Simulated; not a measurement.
Ta (Fm-3m, No. 225): the end point of a relaxation with the program, DFT r2SCAN, scalar-relativistic, plane waves, PAW; the starting structure was generated, so it need not be a known form of this composition.

```cif
data_structure
_symmetry_space_group_name_H-M 'P 1'
_symmetry_Int_Tables_number 1
_cell_length_a 4.2079
_cell_length_b 4.2079
_cell_length_c 4.2079
_cell_angle_alpha 90.000
_cell_angle_beta 90.000
_cell_angle_gamma 90.000
_cell_volume 74.51
loop_
_atom_site_label
_atom_site_type_symbol
_atom_site_fract_x
_atom_site_fract_y
_atom_site_fract_z
_atom_site_occupancy
Ta1 Ta 0.00000 0.00000 0.00000 1
Ta2 Ta 0.00000 0.50000 0.50000 1
Ta3 Ta 0.50000 0.00000 0.50000 1
Ta4 Ta 0.50000 0.50000 0.00000 1
```

### What will an integrated-DPC-like image along [001] show? Simulated as the projected potential of neutral atoms (B = 0.5 Å²) blurred by a 0.91 Å probe, the thin-sample limit of integrated differential phase contrast. The display is stretched by a gamma of 0.8; percentages refer to the linear signal. A slight drift was added.

The columns repeat on a square net with a repeat of 2.10 Å (plane group p4mm). All columns are alike (Ta). The shortest distance between visible columns is 2.10 Å in projection. Along the beam the structure repeats every 4.21 Å (by the cell; the image doesn't show it).

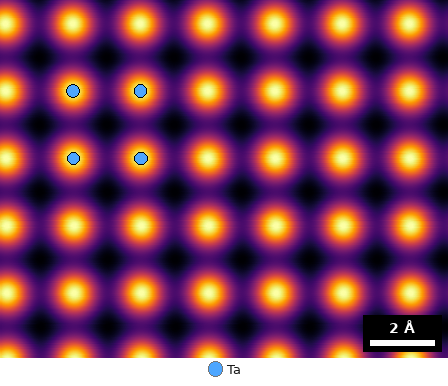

The simulated image, with the columns of the model marked in one corner.

The r2SCAN cell relaxation behind this needed 35 s of wall time on one thread (processor not recorded). The program was a development build.
